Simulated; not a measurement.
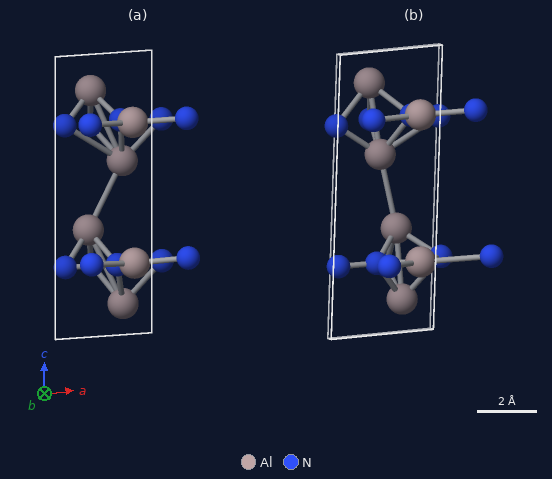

The structure of solid AlN (a generated structure, set up in P1) (coarse preliminary run) before (left) and after (right) a relaxation, at one scale.

Style: ball-and-stick. Shown: the cell of the calculation, along the b axis.

Method: DFT PBE, scalar-relativistic, plane waves, PAW. Settings: plane-wave cutoff 420 eV; k-point mesh 6 × 6 × 2; occupations gaussian; smearing width 0.2 eV; no spin polarisation; cell and atoms relaxed; force threshold 0.025 eV/Å; at most 60 steps.

Describe what moved and what it gained.

Answer. The run was cut off at its time limit before the relaxation converged, so the last structure is only a point on the way. The atom that moves furthest relative to the cell is an Al atom (1.04 Å roughly along +a). Largest moves by element: Al 1.04 Å, N 0.69 Å. Cell: a 3.453 → 3.616 Å (+4.7 %), b 5.756 → 5.379 Å (−6.6 %), c 9.681 → 9.744 Å (+0.7 %), α 87.4° → 86.9°, β 85.4° → 82.1°, γ 73.5° → 77.6°. Volume −0.3 %. Near-neighbour distances that change, for instance: Al–N 2.940 → 1.875 Å, Al–N 1.862 → 2.892 Å, Al–N 2.730 → 1.971 Å, Al–N 2.603 → 1.914 Å. New near contacts form: Al–N (2.94 → 1.88 Å), N–N (1.79 → 1.42 Å). Near contacts open: Al–N (1.86 → 2.89 Å). Bond angles that change, for instance: Al–N–N 59.4° → 123.6°, Al–Al–Al 126.8° → 176.4°, Al–Al–Al 126.4° → 172.3°. The space group stays P1 (No. 1). After 17 accepted moves (19 points after the start) the energy has fallen by 318 meV per atom. Largest force component: 3.7 eV/Å at the start, 0.038 eV/Å at the end. The pressure goes from 0.94 to −0.01 GPa. The line search rejected the trial steps at points 14, 17 of the run, counted from 0. The run took 9.6 min on 1 thread of Arm Neoverse V1, with other jobs on the host, peak memory 0.48 GiB.
